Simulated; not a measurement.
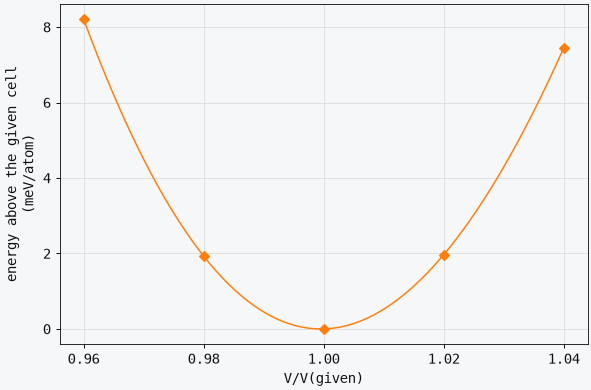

The figure shows the energy above the given cell against V/V(given) for GdSn₃, space group Pm-3m (No. 221) (cell built by us, not taken from a database).

Structure:
```
Gd Sn
1.0
     4.68037    0.00000    0.00000
     0.00000    4.68037    0.00000
     0.00000    0.00000    4.68037
Gd Sn
1 3
Cartesian
  0.0000 0.0000 0.0000
  0.0000 2.3402 2.3402
  2.3402 2.3402 0.0000
  2.3402 0.0000 2.3402
```

Method: plane-wave density functional theory, PAW datasets, Gaussian smearing 0.05 eV: equation of state, the given zero-pressure cell scaled in volume with shape and atoms relaxed (as far as symmetry leaves them free). Level: revPBE with D4, collinear spin. Hubbard U_eff: Gd 6 eV. The state reached is ferromagnetic.

```json
{"setting": "exact exchange fraction", "value": "0"}
{"setting": "fraction rule", "value": "fixed"}
{"setting": "exchange screening", "value": "0 1/Å"}
{"setting": "wave cutoff", "value": "420 eV"}
{"setting": "k mesh", "value": "6×6×6"}
```

V(given) is 25.63 Å³/atom.

From this curve and the settings, what does the calculation give for the pressure at the same points?

The pressure falls from 2.73 GPa at V/V(given) 0.96 to −2.21 GPa at 1.04, and changes sign near 1.00.

```json
{"V/V(given)": "0.96", "pressure (GPa)": "2.73"}
{"V/V(given)": "0.98", "pressure (GPa)": "1.28"}
{"V/V(given)": "1.00", "pressure (GPa)": "0.00"}
{"V/V(given)": "1.02", "pressure (GPa)": "-1.16"}
{"V/V(given)": "1.04", "pressure (GPa)": "-2.21"}
```

Note: filled bands differ between k-points; no spin-orbit coupling, which matters for these elements; state of the open shells carried from another run.

Run times: 5 of the runs behind this (inputs of 4 atoms) took 4.7 to 5.5 s of wall time each (median 5.2 s), on 4 threads of Intel Xeon Platinum 8259CL (Skylake/Cascade Lake). Launch command: `dft run input.yaml --threads 4 --pin off --max-ram 6144MiB --backend cpu --events-out ev --progress --plain --runs-dir out`. The hosts were shared, so the times are rough. The program was a development build.
